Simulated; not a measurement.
# TiSe: what the fields show

The calculation's input:

```
crystal:
  lattice:
    - [3.40340081, 0.0, 0.0]
    - [0.0, 3.40340081, 0.0]
    - [0.0, 0.0, 3.40340081]
  atoms:
    - { symbol: Ti, position: [0.0, 0.0, 0.0] }
    - { symbol: Se, position: [0.5, 0.5, 0.5] }
hamiltonian:
  xc:
    exchange: hjs_pbesol
    correlation: pbesol
    exx: { coeff: 0.25, omega: 0.207 }
  pseudopotentials: { kind: paw }
kpoints:
  mp_grid: { grid: [4, 4, 4] }
  band_path:
    path:
      - [[0.0, 0.0, 0.0], [0.0, 0.5, 0.0], [0.5, 0.5, 0.0], [0.0, 0.0, 0.0], [0.5, 0.5, 0.5], [0.0, 0.5, 0.0]]
      - [[0.5, 0.5, 0.0], [0.5, 0.5, 0.5]]
    npoints: 4
scf:
  occupations: { method: fermi_dirac, width: 0.05 }
  n_extra_bands: 6
output:
  forces: true
  stress: true
  eigenvalues: true
  fatbands: false
  write_density: true
  write_potential: true
  elf: true
  volumetric_format: npy
```

Below, planes, directions and counts refer to the conventional cell (a = 3.40 Å, b = 3.40 Å, c = 3.40 Å, α = 90.00°, β = 90.00°, γ = 90.00°).

Space group Pm-3m; a generated structure, not necessarily the stable one; built by placing these elements on a known structure type; computed pressure about −19 GPa in this cell.

Theory: Kohn-Sham DFT of a periodic cell, HSEsol, built-in PAW.

Core electrons are frozen (PAW), and the valence fields are smoothed inside the atomic spheres.

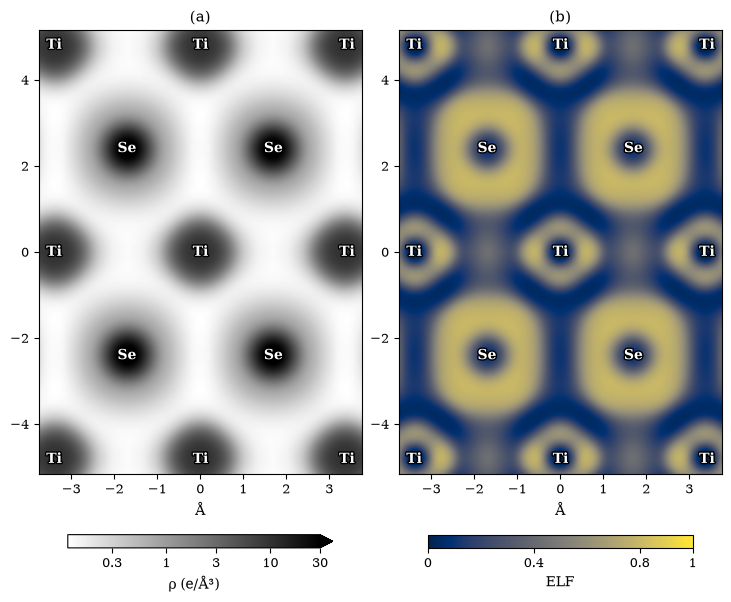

Figure 1. (a) valence charge density (pseudo); (b) electron localisation function on the (011̄) plane of the conventional cell.

> Describe what can be read from this map.

The plane passes through Ti and Se nuclei. Ti–Se (2.95 Å): ρ is about 0.2 e/Å³ halfway, with its minimum of 0.16 e/Å³ about 1.3 Å from Ti; the ELF is about 0.40 at the midpoint. Between the atoms the lowest density in this plane is 0.11 e/Å³. The features right at Ti lie inside the PAW spheres, where the map follows smoothed inner orbitals and isn't to be read closely.

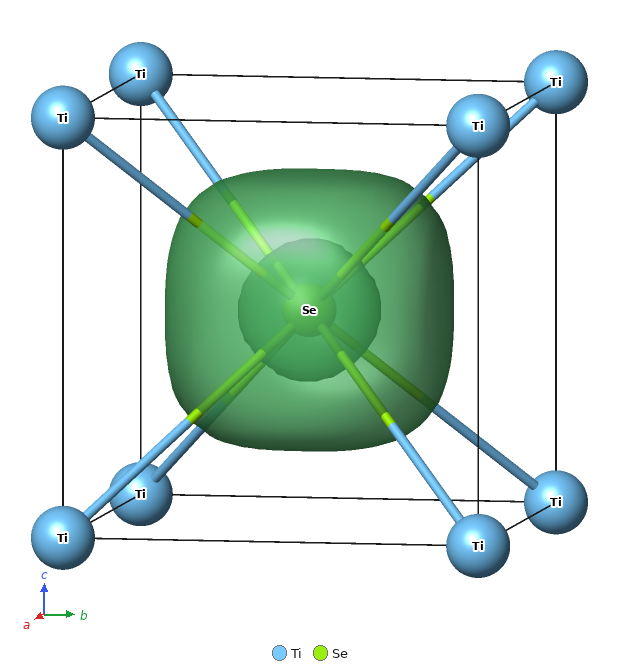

Figure 2. Isosurface of the electron localisation function at 0.65 (green), seen slightly off an axis. Core shells and regions of very low density are left out. Sticks mark near contacts.

> Describe the localisation domains.

The surface consists of one region wrapped around Se (its valence shell), counted in one cell of 2 atoms. Any copies at cell faces, edges or corners count once.

> Metal or insulator at this level of theory?

It has no gap at the Fermi level in this calculation; for some compounds with open d or f shells that is a failure of the functional, or of the magnetic order tried, and not a property.

The HSEsol band structure behind this (2 atoms in its input) took 26 s (wall time) on one NVIDIA H100 GPU, with 2 threads of AMD EPYC 7R13 (Zen 3). The host was shared, so the time is rough. The program was a development build.
